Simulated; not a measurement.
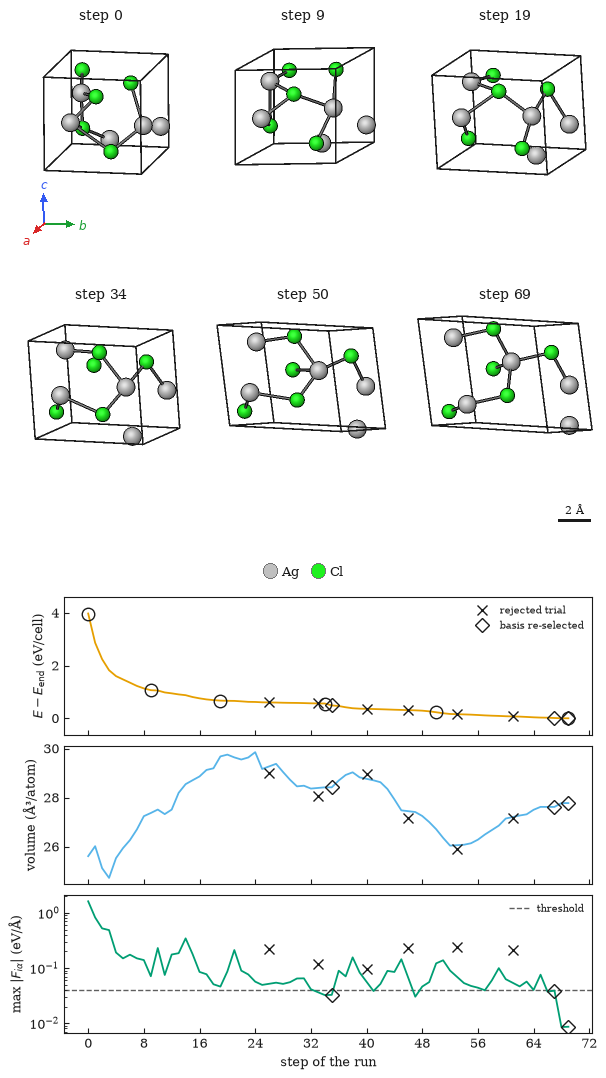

Frames of a relaxation of an amorphous cell of composition AgCl (coarse preliminary run), marked on the history of the run. Style: ball-and-stick. Shown: the cell of the calculation, slightly off an axis.

Case: atoms packed at random at 1.16 times the crystal's volume.

Computed with an electronic-structure code, DFT PBE, scalar-relativistic, plane waves, PAW. Set-up: plane-wave cutoff 420 eV; k-point mesh 2 × 2 × 2; occupations gaussian; smearing width 0.1 eV; mesh shifted by (0.5, 0.5, 0.5); no spin polarisation; cell and atoms relaxed; force threshold 0.04 eV/Å; at most 70 steps.

Question: What happens along the run?

Answer: An Ag atom moves most relative to the cell: 3.70 Å along [−3 3 −1]. Largest moves by element: Ag 3.70 Å, Cl 2.43 Å. The drawn cell changes as follows: a 6.514 → 5.954 Å (−8.6 %), b 6.353 → 7.397 Å (+16.4 %), c 6.195 → 7.480 Å (+20.7 %), α 88.2° → 98.2°, β 88.2° → 66.8°, γ 90.9° → 113.5°; the volume changes by +8.5 %. Near-neighbour distances that change, for instance: Ag–Cl 2.639 → 8.836 Å, Ag–Cl 2.838 → 7.844 Å, Ag–Cl 7.600 → 2.622 Å, Ag–Cl 7.024 → 2.625 Å. New near contacts form, among them: Ag–Cl (3.31 → 2.62 Å), Ag–Cl (3.48 → 2.62 Å), Ag–Cl (3.75 → 2.63 Å), Ag–Cl (3.83 → 2.62 Å). Near contacts open, among them: Ag–Cl (2.37 → 4.98 Å), Ag–Cl (2.37 → 5.09 Å), Ag–Cl (2.37 → 5.11 Å), Ag–Cl (2.64 → 4.96 Å). Bond angles that change, for instance: Ag–Cl–Ag 148.9° → 111.0°, Cl–Ag–Cl 146.0° → 109.3°, Ag–Cl–Ag 73.0° → 108.3°. Over 60 accepted moves (69 points after the start) the energy falls by 3.975 eV per cell of the calculation. The largest force component goes from 1.6 to 0.0086 eV/Å. The pressure goes from 2.73 to 0.01 GPa. The line search rejected the trial steps at points 26, 33, 40, 46, 53, 61 of the run, counted from 0. At 3 points the geometry stayed and the basis and grid were re-selected for the new cell (energy shift of 72.0 meV per cell of the calculation at most each time). The run took 12 min on 2 threads of Arm Neoverse N1, with other jobs on the host, peak memory 0.62 GiB. Energy changes below include the shifts from bases selected anew. From step 0 to 9: an Ag atom moves most (1.44 Å), volume +6.9 %, energy −2.909 eV per cell of the calculation. From step 9 to 19: an Ag atom moves most (1.06 Å), volume +8.4 %, energy −0.396 eV per cell of the calculation. From step 19 to 34: Cl atoms move most (1.02 Å), volume −4.2 %, energy −0.110 eV per cell of the calculation. From step 34 to 50: an Ag atom moves most (1.45 Å), volume −6.0 %, energy −0.331 eV per cell of the calculation. From step 50 to 69: an Ag atom moves most (1.40 Å), volume +4.0 %, energy −0.229 eV per cell of the calculation.

Limits of the set-up: the periodic images lie only 6.2 Å apart, so the values are limited by the cell's size.
